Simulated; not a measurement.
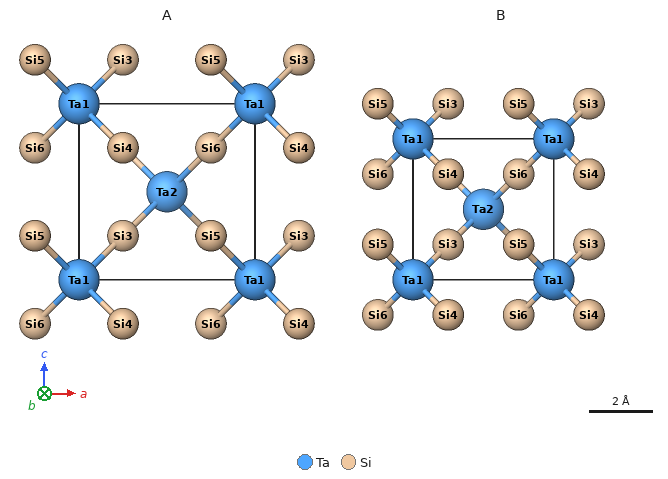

Two geometries of solid TaSi$_{2}$ (built on the cuprite_224 type) (coarse preliminary run), drawn at one scale. One is the start of a relaxation, the other its converged end. The picture is a ball-and-stick view of the cell of the calculation, seen along the b axis.

Computed with an electronic-structure code, DFT PBE, scalar-relativistic, plane waves, PAW. Settings: plane-wave cutoff 420 eV; k-point mesh 4 × 4 × 4; occupations gaussian; smearing width 0.1 eV; no spin polarisation; cell and atoms relaxed; force threshold 0.04 eV/Å; at most 70 steps.

**Which one is relaxed?**

Structure A is the relaxed one. Case: cuprite type (Pn-3m, No. 224). The atoms keep their places relative to the cell (all moves are under 0.005 Å). The drawn cell changes as follows: a = b = c 4.518 → 5.645 Å (+24.9 %); the volume changes by +95.1 %. Some distances before and after: Ta1–Si3 1.956 → 2.445 Å. The space group stays Pn-3m (No. 224). Over 7 accepted moves (9 points after the start) the energy falls by 3401 meV per atom. All forces vanish by symmetry, so only the cell relaxes. The pressure goes from 114.24 to 0.10 GPa. At 2 points the geometry stayed and the basis and grid were re-selected for the new cell (energy shift of 35.0 meV per atom at most each time). Cost: 24 s on 1 thread of Arm Neoverse V1 (shared host), peak memory 0.39 GiB.
